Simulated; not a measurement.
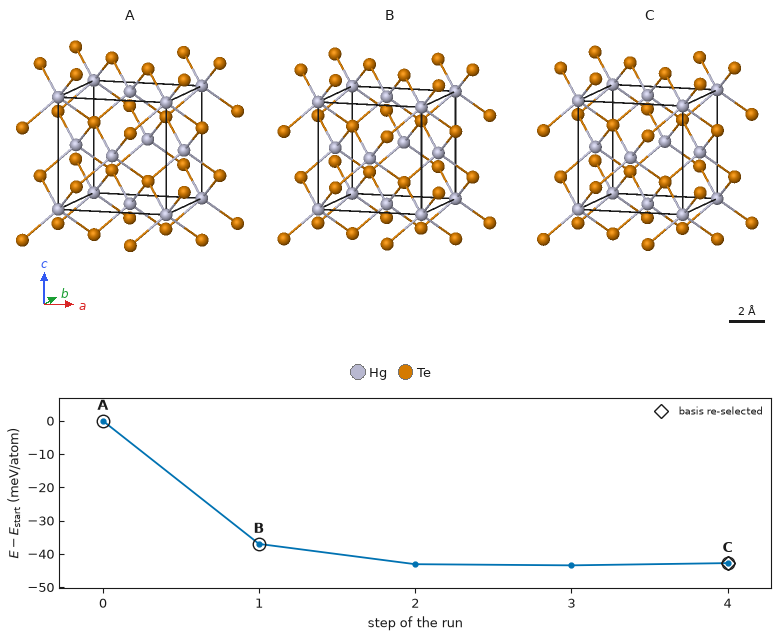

Frames of a relaxation of a crystal of HgTe (built on the zincblende type), marked on the history of the run. Style: ball-and-stick. Shown: the conventional cell (4 times the calculation's cell), slightly off an axis. Lengths and directions refer to the drawn axes.

Theory: DFT, LDA, plane waves, PAW.

Input file:
```yaml
crystal:
  lattice:
    - [0.0, 3.3260106985, 3.3260106985]
    - [3.3260106985, 0.0, 3.3260106985]
    - [3.3260106985, 3.3260106985, 0.0]
  atoms:
    - { symbol: Hg, position: [0.0, 0.0, 0.0] }
    - { symbol: Te, position: [0.25, 0.25, 0.25] }
kpoints:
  mp_grid: { grid: [6, 6, 6] }
hamiltonian:
  xc: lda
scf:
  occupations: { method: fermi_dirac, width: 0.02 }
relax:
  f_tol: 0.005
  cell: {}
output:
  write_density: true
  write_potential: true
  elf: true
  volumetric_format: npy
```

Run as
```bash
dft run input.yaml --threads 4 --pin off --max-ram 7372MiB --backend cpu --events-out ev --progress --plain --runs-dir out
```

Question: What happens along the run?

Answer: The atoms keep their places relative to the cell (all moves are under 0.005 Å). The drawn cell changes as follows: a = b = c 6.652 → 6.439 Å (−3.2 %); the volume changes by −9.3 %. Some distances before and after: Hg1–Te2 2.880 → 2.788 Å. The space group stays F-43m (No. 216). After 3 accepted moves (4 points after the start) the energy has fallen by 42.8 meV per atom. All forces vanish by symmetry, so only the cell relaxes. The pressure goes from −3.60 to −0.03 GPa. At 1 point the geometry stayed and the basis and grid were re-selected for the new cell (energy shift of 0.7 meV per atom at most each time). The run took 8 s on 4 threads of Intel(R) Xeon(R) Platinum 8259CL CPU @ 2.50GHz (Skylake/Cascade Lake) (shared host), peak memory 0.45 GiB. Energy changes below include the shifts from bases selected anew. From step 0 to 1: volume −12.6 %, energy −37.0 meV per atom. From step 1 to 4: volume +3.7 %, energy −5.8 meV per atom.
